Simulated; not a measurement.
Molecular dynamics of MoS$_{2}$ (part 3 of 3)

The same run, continued: MoS$_{2}$ (P-3m1, 12 atoms in the cell); DFT, PBEsol, plane waves, PAW, no spin polarisation; cutoff 420 eV, 3×3×2 k-mesh, Fermi–Dirac smearing of 0.039 eV. The structure was built on a prototype by a generator. The geometry comes from this level: r2scan-rvv10. It belongs to a series of runs on one base structure; here: NVT, Nosé–Hoover thermostat at 450 K.

Geometry of the input (Å; fractional positions):
```
6.4405  0.0000  0.0000
-3.2202  5.5776  0.0000
0.0000  0.0000  5.9450
Mo 0.0000  0.0000  0.0000
S  0.1667  0.3333  0.2600
S  0.3333  0.1667  0.7400
Mo -0.0000  0.5000  0.0000
S  0.1667  0.8333  0.2600
S  0.3333  0.6667  0.7400
Mo 0.5000  0.0000  0.0000
S  0.6667  0.3333  0.2600
S  0.8333  0.1667  0.7400
Mo 0.5000  0.5000  0.0000
S  0.6667  0.8333  0.2600
S  0.8333  0.6667  0.7400
```

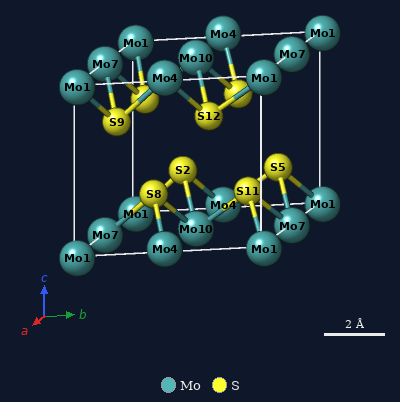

**Figure 1.** The geometry at step 16 of the log (ball-and-stick view of the cell of the calculation, seen slightly off an axis; atoms are numbered from 1 in the order of the input).

Trajectory as extended XYZ, continued
```
12
Lattice="6.4405 0.0000 0.0000 -3.2202 5.5776 0.0000 0.0000 0.0000 5.9450" Properties=species:S:1:pos:R:3:forces:R:3 step=11 time_fs=16.5 energy=-26677.18603 temperature=352.3
Mo    0.0090    0.0764   -0.0371   -0.1252   0.3096   0.4992
S     0.0288    1.8071    1.5821    0.1042   0.3164   0.3065
S     1.5642    0.9286    4.3864    0.6465   0.2961  -0.4445
Mo   -1.5857    2.7283    0.0681    0.6699  -0.2336  -0.9167
S    -1.6081    4.6336    1.5440    0.0572   0.2384  -0.3984
S    -0.0855    3.7021    4.3706    0.7943   0.1717   0.7285
Mo    3.1983    0.0334   -0.0232    0.1498   0.0623   0.1584
S     3.2982    1.8240    1.5588   -0.9535   0.0296   0.1326
S     4.8637    0.9833    4.3888   -0.4993  -0.4350  -0.1062
Mo    1.5760    2.7613    0.0085   -0.2821  -0.5958  -0.5293
S     1.6209    4.6193    1.5040   -0.1145   0.2118  -0.2656
S     3.2668    3.7472    4.3966   -0.4473  -0.3714   0.8355
12
Lattice="6.4405 0.0000 0.0000 -3.2202 5.5776 0.0000 0.0000 0.0000 5.9450" Properties=species:S:1:pos:R:3:forces:R:3 step=12 time_fs=18.0 energy=-26677.17843 temperature=347.1
Mo    0.0097    0.0837   -0.0400   -0.1315   0.3414   0.5396
S     0.0318    1.8033    1.5862    0.1035   0.3310   0.3313
S     1.5619    0.9294    4.3841    0.6858   0.3095  -0.4821
Mo   -1.5828    2.7226    0.0734    0.7193  -0.2607  -0.9709
S    -1.6077    4.6330    1.5425    0.0552   0.2487  -0.4096
S    -0.0908    3.7011    4.3704    0.8343   0.1806   0.7489
Mo    3.1964    0.0365   -0.0252    0.1597   0.0799   0.1708
S     3.3024    1.8210    1.5602   -1.0042   0.0304   0.1502
S     4.8652    0.9868    4.3877   -0.5255  -0.4528  -0.1247
Mo    1.5726    2.7582    0.0087   -0.3160  -0.6491  -0.5481
S     1.6215    4.6173    1.4993   -0.1136   0.2276  -0.2648
S     3.2696    3.7487    4.3991   -0.4670  -0.3865   0.8594
12
Lattice="6.4405 0.0000 0.0000 -3.2202 5.5776 0.0000 0.0000 0.0000 5.9450" Properties=species:S:1:pos:R:3:forces:R:3 step=13 time_fs=19.5 energy=-26677.17508 temperature=345.0
Mo    0.0103    0.0910   -0.0428   -0.1343   0.3694   0.5776
S     0.0348    1.7998    1.5905    0.1003   0.3436   0.3511
S     1.5601    0.9304    4.3814    0.7189   0.3190  -0.5136
Mo   -1.5798    2.7168    0.0785    0.7639  -0.2842  -1.0185
S    -1.6073    4.6326    1.5407    0.0515   0.2567  -0.4185
S    -0.0956    3.7002    4.3707    0.8680   0.1873   0.7631
Mo    3.1946    0.0396   -0.0271    0.1687   0.0954   0.1833
S     3.3059    1.8179    1.5617   -1.0462   0.0327   0.1633
S     4.8664    0.9900    4.3865   -0.5473  -0.4668  -0.1408
Mo    1.5692    2.7550    0.0088   -0.3500  -0.6979  -0.5622
S     1.6220    4.6154    1.4943   -0.1105   0.2432  -0.2620
S     3.2722    3.7499    4.4022   -0.4830  -0.3984   0.8773
12
Lattice="6.4405 0.0000 0.0000 -3.2202 5.5776 0.0000 0.0000 0.0000 5.9450" Properties=species:S:1:pos:R:3:forces:R:3 step=14 time_fs=21.0 energy=-26677.17645 temperature=346.2
Mo    0.0110    0.0984   -0.0454   -0.1331   0.3919   0.6124
S     0.0379    1.7965    1.5951    0.0947   0.3543   0.3652
S     1.5588    0.9316    4.3784    0.7452   0.3245  -0.5379
Mo   -1.5766    2.7110    0.0833    0.8034  -0.3025  -1.0594
S    -1.6068    4.6324    1.5386    0.0463   0.2624  -0.4252
S    -0.0998    3.6995    4.3715    0.8949   0.1916   0.7712
Mo    3.1928    0.0427   -0.0290    0.1765   0.1073   0.1961
S     3.3087    1.8149    1.5633   -1.0791   0.0370   0.1709
S     4.8671    0.9929    4.3852   -0.5646  -0.4773  -0.1538
Mo    1.5657    2.7516    0.0088   -0.3833  -0.7405  -0.5720
S     1.6224    4.6137    1.4892   -0.1052   0.2585  -0.2575
S     3.2744    3.7508    4.4059   -0.4958  -0.4070   0.8899
12
Lattice="6.4405 0.0000 0.0000 -3.2202 5.5776 0.0000 0.0000 0.0000 5.9450" Properties=species:S:1:pos:R:3:forces:R:3 step=15 time_fs=22.5 energy=-26677.18286 temperature=351.0
Mo    0.0116    0.1059   -0.0480   -0.1279   0.4080   0.6433
S     0.0411    1.7934    1.5999    0.0868   0.3632   0.3736
S     1.5580    0.9331    4.3751    0.7641   0.3257  -0.5546
Mo   -1.5732    2.7051    0.0879    0.8377  -0.3146  -1.0935
S    -1.6063    4.6324    1.5362    0.0396   0.2655  -0.4296
S    -0.1034    3.6989    4.3728    0.9149   0.1933   0.7732
Mo    3.1911    0.0458   -0.0308    0.1830   0.1148   0.2096
S     3.3108    1.8119    1.5651   -1.1024   0.0434   0.1727
S     4.8676    0.9955    4.3838   -0.5774  -0.4843  -0.1635
Mo    1.5621    2.7481    0.0086   -0.4154  -0.7759  -0.5776
S     1.6228    4.6122    1.4839   -0.0977   0.2734  -0.2512
S     3.2763    3.7515    4.4102   -0.5053  -0.4125   0.8974
12
Lattice="6.4405 0.0000 0.0000 -3.2202 5.5776 0.0000 0.0000 0.0000 5.9450" Properties=species:S:1:pos:R:3:forces:R:3 step=16 time_fs=24.0 energy=-26677.19445 temperature=359.5
Mo    0.0122    0.1135   -0.0503   -0.1187   0.4180   0.6695
S     0.0443    1.7906    1.6049    0.0766   0.3703   0.3764
S     1.5577    0.9348    4.3714    0.7752   0.3226  -0.5633
Mo   -1.5696    2.6991    0.0923    0.8663  -0.3205  -1.1208
S    -1.6058    4.6325    1.5336    0.0316   0.2660  -0.4315
S    -0.1064    3.6984    4.3747    0.9280   0.1924   0.7690
Mo    3.1894    0.0490   -0.0326    0.1880   0.1183   0.2239
S     3.3122    1.8089    1.5669   -1.1158   0.0521   0.1683
S     4.8676    0.9977    4.3823   -0.5854  -0.4881  -0.1699
Mo    1.5584    2.7444    0.0083   -0.4456  -0.8039  -0.5788
S     1.6231    4.6109    1.4784   -0.0883   0.2879  -0.2432
S     3.2778    3.7519    4.4151   -0.5117  -0.4149   0.9003
12
Lattice="6.4405 0.0000 0.0000 -3.2202 5.5776 0.0000 0.0000 0.0000 5.9450" Properties=species:S:1:pos:R:3:forces:R:3 step=17 time_fs=25.5 energy=-26677.21122 temperature=371.7
Mo    0.0127    0.1211   -0.0525   -0.1059   0.4227   0.6905
S     0.0476    1.7880    1.6103    0.0644   0.3756   0.3738
S     1.5579    0.9366    4.3672    0.7781   0.3151  -0.5639
Mo   -1.5658    2.6931    0.0964    0.8885  -0.3210  -1.1412
S    -1.6053    4.6328    1.5306    0.0222   0.2636  -0.4308
S    -0.1087    3.6981    4.3771    0.9340   0.1887   0.7584
Mo    3.1877    0.0522   -0.0343    0.1915   0.1185   0.2392
S     3.3128    1.8059    1.5689   -1.1190   0.0629   0.1576
S     4.8672    0.9997    4.3807   -0.5887  -0.4886  -0.1733
Mo    1.5546    2.7405    0.0079   -0.4734  -0.8249  -0.5754
S     1.6234    4.6098    1.4727   -0.0770   0.3017  -0.2335
S     3.2790    3.7520    4.4206   -0.5147  -0.4142   0.8987
12
Lattice="6.4405 0.0000 0.0000 -3.2202 5.5776 0.0000 0.0000 0.0000 5.9450" Properties=species:S:1:pos:R:3:forces:R:3 step=18 time_fs=27.0 energy=-26677.23304 temperature=387.4
Mo    0.0132    0.1289   -0.0546   -0.0898   0.4230   0.7055
S     0.0509    1.7857    1.6158    0.0501   0.3794   0.3659
S     1.5586    0.9387    4.3627    0.7729   0.3031  -0.5565
Mo   -1.5619    2.6869    0.1002    0.9035  -0.3171  -1.1545
S    -1.6047    4.6333    1.5274    0.0116   0.2583  -0.4277
S    -0.1104    3.6978    4.3800    0.9331   0.1821   0.7413
Mo    3.1861    0.0554   -0.0360    0.1935   0.1169   0.2554
S     3.3126    1.8030    1.5709   -1.1118   0.0759   0.1407
S     4.8664    1.0013    4.3790   -0.5868  -0.4859  -0.1739
Mo    1.5507    2.7364    0.0073   -0.4981  -0.8398  -0.5667
S     1.6236    4.6089    1.4669   -0.0639   0.3145  -0.2223
S     3.2798    3.7518    4.4267   -0.5143  -0.4106   0.8929
12
Lattice="6.4405 0.0000 0.0000 -3.2202 5.5776 0.0000 0.0000 0.0000 5.9450" Properties=species:S:1:pos:R:3:forces:R:3 step=19 time_fs=28.5 energy=-26677.25960 temperature=406.6
Mo    0.0138    0.1368   -0.0565   -0.0709   0.4201   0.7137
S     0.0543    1.7836    1.6216    0.0339   0.3819   0.3528
S     1.5599    0.9411    4.3578    0.7595   0.2867  -0.5411
Mo   -1.5577    2.6807    0.1038    0.9104  -0.3099  -1.1605
S    -1.6042    4.6340    1.5238   -0.0001   0.2499  -0.4221
S    -0.1115    3.6978    4.3834    0.9254   0.1727   0.7175
Mo    3.1846    0.0587   -0.0376    0.1943   0.1150   0.2722
S     3.3117    1.8001    1.5731   -1.0943   0.0910   0.1177
S     4.8653    1.0025    4.3771   -0.5798  -0.4801  -0.1718
Mo    1.5466    2.7321    0.0066   -0.5189  -0.8497  -0.5521
S     1.6237    4.6082    1.4610   -0.0492   0.3262  -0.2095
S     3.2803    3.7513    4.4335   -0.5101  -0.4038   0.8831
12
Lattice="6.4405 0.0000 0.0000 -3.2202 5.5776 0.0000 0.0000 0.0000 5.9450" Properties=species:S:1:pos:R:3:forces:R:3 step=20 time_fs=30.0 energy=-26677.29046 temperature=428.8
Mo    0.0143    0.1448   -0.0582   -0.0500   0.4152   0.7145
S     0.0577    1.7818    1.6277    0.0158   0.3834   0.3345
S     1.5617    0.9436    4.3526    0.7382   0.2658  -0.5178
Mo   -1.5533    2.6745    0.1071    0.9083  -0.3008  -1.1586
S    -1.6036    4.6348    1.5200   -0.0130   0.2384  -0.4143
S    -0.1120    3.6978    4.3873    0.9109   0.1606   0.6872
Mo    3.1830    0.0619   -0.0392    0.1941   0.1145   0.2890
S     3.3101    1.7973    1.5754   -1.0667   0.1079   0.0890
S     4.8637    1.0035    4.3751   -0.5674  -0.4715  -0.1671
Mo    1.5425    2.7276    0.0058   -0.5350  -0.8560  -0.5306
S     1.6239    4.6077    1.4548   -0.0330   0.3363  -0.1955
S     3.2805    3.7506    4.4408   -0.5021  -0.3939   0.8698
```

Key numbers

| quantity | value |
| --- | --- |
| outcome | finished |
| mean temperature over the second half | 369 K |
| trajectory | 20 steps, 30 fs |
| ensemble | nvt_nose_hoover |
| temperature in the input | 450 K |
| time step | 1.5 fs |
| space group of the start (tolerance 0.01 Å) | P-3m1 (164) |
| electrons treated | 104 |
| potential energy (free energy of the electrons) (last step) | −26677.2905 eV |
| Fermi energy (last step) | 10.792 eV |
| largest force (length of the vector) (last step) | 1.503 eV/Å |
| hardware | 4 threads of Intel Xeon @ 2.50GHz (Skylake/Cascade Lake), 189 GiB of memory available, shared host |
| wall time | 68 s (CPU time 4.1 min) |
| peak memory | 0.71 GiB |

The k-point mesh may be coarse for a cell of this size, so the results may not be converged. So short a trajectory is not equilibrated.
